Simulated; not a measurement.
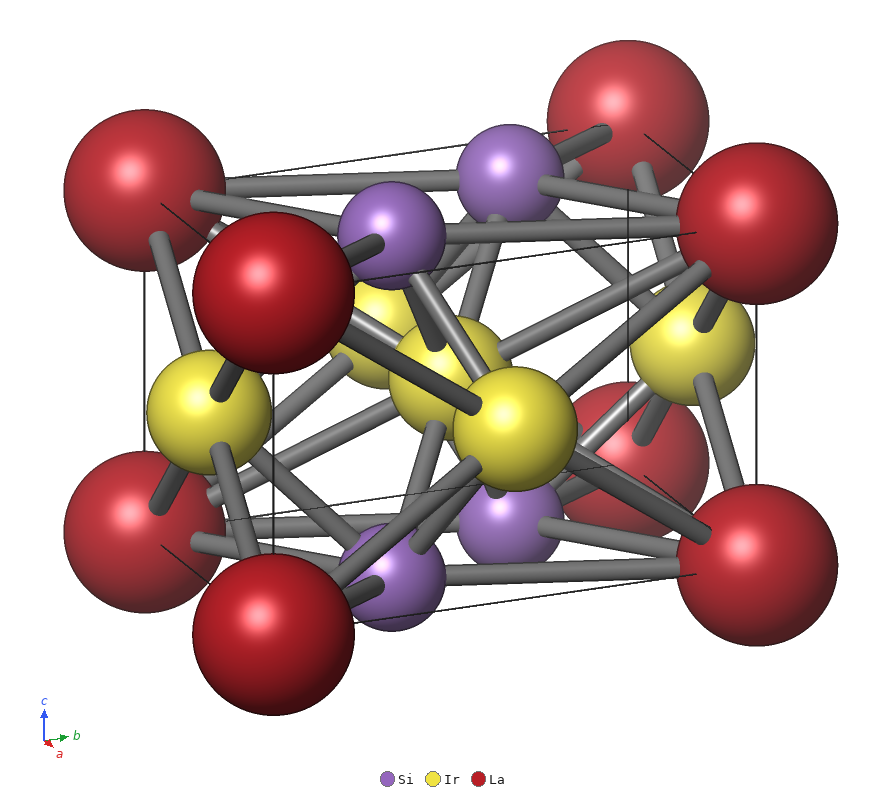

The figure gives a ball-and-stick picture of the atoms, viewed slightly off an axis. The conventional unit cell is outlined; an atom on or near a face, edge or corner is repeated at each equivalent position. Cell: a = 6.01 Å, b = 6.01 Å, c = 3.22 Å, α = 90.00°, β = 90.00°, γ = 120.00°.

Shown is a generated cell, made by putting these elements into a known structure type (the compound may or may not exist in this form), as it stood before any relaxation. It was run through an electronic-structure code as a DFT input.

**Summary of the structure:**

The formula is LaSi2Ir3. The atoms follow space group P6/mmm (No. 191); the Bravais lattice is primitive hexagonal. In terms of structure types, this is CeCo₃B₂ type. The cell comprises 1 formula unit: 1 La, 2 Si, 3 Ir. Si bonds to six Ir and three La (about 2.4 Å to Ir, 3.5 Å to La). Not all metal-metal contacts are counted. The bonds build a three-dimensional framework.

All computed values are from DFT, PAW plane waves, PBE+U, spin-orbit. Settings: plane-wave cutoff 420 eV, k-points about 0.30 Å⁻¹ apart, Methfessel-Paxton smearing of 0.13 eV, U = 6.10 eV and J = 0.50 eV on La f, no moments seeded, so the run stays non-magnetic, spinor wavefunctions.

**How large a gap does the method give, if there is one?**

A metal: bands cross the Fermi level.

**What charge does Bader's analysis assign to each element?**

La +1.46 e; Si +1.32 e; Ir -1.37 e.

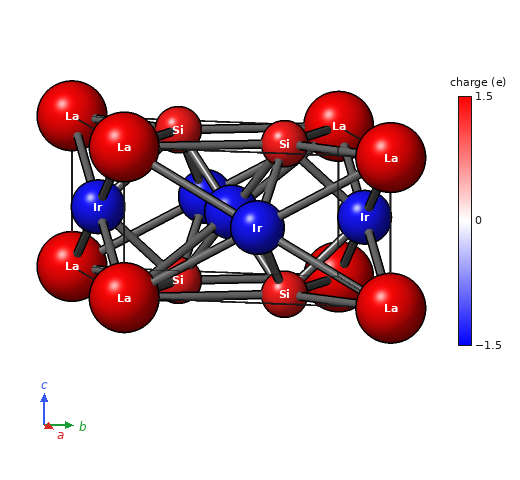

The atoms coloured by those charges. The run's cell of 6 atoms is drawn, so axes and origin can differ from the first picture.

**Is this the optimised geometry for these settings?**

No. All forces vanish to within 0.01 eV/Å. The pressure is 9.9 GPa. The stress isn't hydrostatic: its largest component is 30.2 GPa in size.

Cost: the run behind this (6 atoms in its input) took 2.5 min of wall time on 2 threads (processor not recorded). The program was a development build.
